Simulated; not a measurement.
Run report: IrO2, single-point calculation (part 1 of 3)

- system: IrO2 (P4₂/mnm, 6 atoms in the cell)
- method: DFT, r2SCAN, dispersion d3bjatm, plane waves, PAW, Ueff = 2.1 eV on Ir d, spin-polarised

The structure is a generated one, with these elements put on the sites of a known structure type; it need not be a known phase. Figures and captions count atoms from 1; the log counts them from 0 in places.

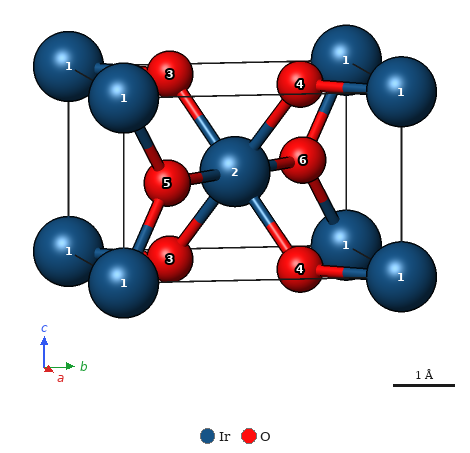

*The input geometry (ball-and-stick view of the cell of the calculation, seen slightly off an axis; atoms are numbered from 1 in the order of the input).*

Near neighbours in the crystal (not all of them lie inside the picture): Ir has 6 O at 2.00 Å; O has 3 Ir at 2.00 Å.

**Key numbers**

| quantity | value |
| --- | --- |
| outcome | converged |
| space group (tolerance 0.01 Å) | P4₂/mnm (136) |
| electrons treated | 58 |
| free energy | −26164.2877 eV |
| Fermi energy | 12.842 eV |
| net moment of the cell | −1.26 μB |
| integrated absolute moment | 1.31 μB |
| pressure | −7.84 GPa |
| largest force (length of the vector) | 0.123 eV/Å |
| hardware | 1 thread of an x86-64 CPU, shared host |
| wall time | 1.8 min |
| peak memory | 0.67 GiB |

**Notes**

Settings chosen away from the usual ones: scf.mixing.algorithm set to broyden; scf.mixing.beta set to 0.05; scf.mixing.ndim set to 16; scf.mixing.preconditioner set to local_kerker; hamiltonian.dispersion set to d3bjatm. The electronic state found may not be the lowest one. Warnings of the run: a screening estimate came out negative during mixing. Spin–orbit coupling is left out, which matters for Ir.

**The input**
```yaml
crystal:
  lattice:
    - [4.66035894, 0.0, 0.0]
    - [0.0, 4.66035894, 0.0]
    - [0.0, 0.0, 3.06349476]
  atoms:
    - { symbol: Ir, position: [0.0, 0.0, 0.0], spin: 0.3 }
    - { symbol: Ir, position: [0.5, 0.5, 0.5], spin: 0.3 }
    - { symbol: O, position: [0.304, 0.304, 0.0] }
    - { symbol: O, position: [0.696, 0.696, 0.0] }
    - { symbol: O, position: [0.804, 0.196, 0.5] }
    - { symbol: O, position: [0.196, 0.804, 0.5] }
kpoints:
  mp_grid: { grid: [4, 4, 6], shift: [0, 0, 0] }
magnetization:
  spin_polarized: true
scf:
  occupations: { method: fermi_dirac }
  mixing:
    algorithm: broyden
    beta: 0.05
    ndim: 16
    preconditioner: local_kerker
hamiltonian:
  pseudopotentials: { kind: paw }
  xc: r2scan
  hubbard:
    projectors: all-electron-ortho-atomic
    sites: [{ species: Ir, l: d, u_eff: 2.1 }]
  dispersion: d3bjatm
basis:
  ecutwfc: 500
output:
  forces: true
  stress: true
  eigenvalues: true
```

Command:
```bash
dft run input.yaml --threads 1 --pin off --max-ram 2560MiB --backend cpu --events-out ev --progress --plain --runs-dir out
```

**The program's output**
```
Ir: projections on atomic orbitals take those of the free atom [Kr 4d10 4f14] 5s2 5p6 5d7 6s2, of charge +0.00 (hamiltonian.pseudopotentials.projection_atoms); the dataset's partial waves leave at most 8.4e-5 of an orbital's norm unspanned inside its sphere
O: projections on atomic orbitals take those of the free atom [He] 2s2 2p4, of charge +0.00 (hamiltonian.pseudopotentials.projection_atoms); the dataset's partial waves leave at most 1.9e-8 of an orbital's norm unspanned inside its sphere
Engine: dft, x86_64-unknown-linux-gnu
Pseudopotentials: kind: paw
Pseudopotential: Ir, paw, valence charge 17, recommended cutoff 500 eV (meta_gga), Ir.paw
Pseudopotential: O, paw, valence charge 6, recommended cutoff 500 eV (meta_gga), O.paw
Functional definition: r2SCAN
  parameter k0 = 0.174
  parameter k1 = 0.065
  parameter a1 = 4.9479
  exchange = r2scan_x(k0 = k0, k1 = k1, a1 = a1)
  correlation = r2scan_c
Crystal: 6 atoms, lattice volume = 66.536 Å³
Basis set: ecut = 500 eV, 1683 PW (Γ), exchange–correlation on 144×144×96 points (64 copies of the dense FFT grid, shifted against one another)
Bands: 36, of which v1, the nominal top of the filled ones, is band 29 counted from 1 (28 counted from 0)
Symmetry: 16 space group operations
Space group: P42/mnm (ITA 136), of the structure as read, at distance tolerance 4.1e-5 Å
Magnetic group: BNS 136.495 (UNI 1155), of the structure as read, at distance tolerance 4.1e-5 Å
k-points: 24 of 96
Non-local potential: Ir, projectors of the file, l = 0: 3, l = 1: 2, l = 2: 2, l = 3: 1
Non-local potential: O, projectors of the file, l = 0: 2, l = 1: 2, l = 2: 1
PAW form: soft (Blöchl's): semilocal exchange-correlation on the pseudo side does not see the compensation charge
PAW frozen core: Ir, regenerated for the run's functional (the file was generated under x = pbe(κ = 0.804, μ = 0.2195149727645171), c = pbe(β = 0.06672455060314922))
PAW frozen core: O, regenerated for the run's functional (the file was generated under x = pbe(κ = 0.804, μ = 0.2195149727645171), c = pbe(β = 0.06672455060314922))
PAW one-centre angular grid: Ir, 590 points (default); XC on 160 Gauss nodes
PAW one-centre angular grid: O, 302 points (default); XC on 160 Gauss nodes
Initial density: superposition of atomic densities (chi_scale 0.1, normalization cell, long waves kept (reshape's long-wave potential 0.00 eV rms))
Starting moments: Σ|m| = 0.6 μB on 2 of 6 sites
Initial wavefunctions: pseudopotential atomic-orbital guess
Functional: x = r2scan, c = r2scan; τ floored in thin density (d = 2e-4 eV/Å³)
spin=Collinear: local-Kerker preconditioning applied to the charge; magnetization (m = ρ↑ − ρ↓) channel mixes plain (no charge-response kernel on spin).
```
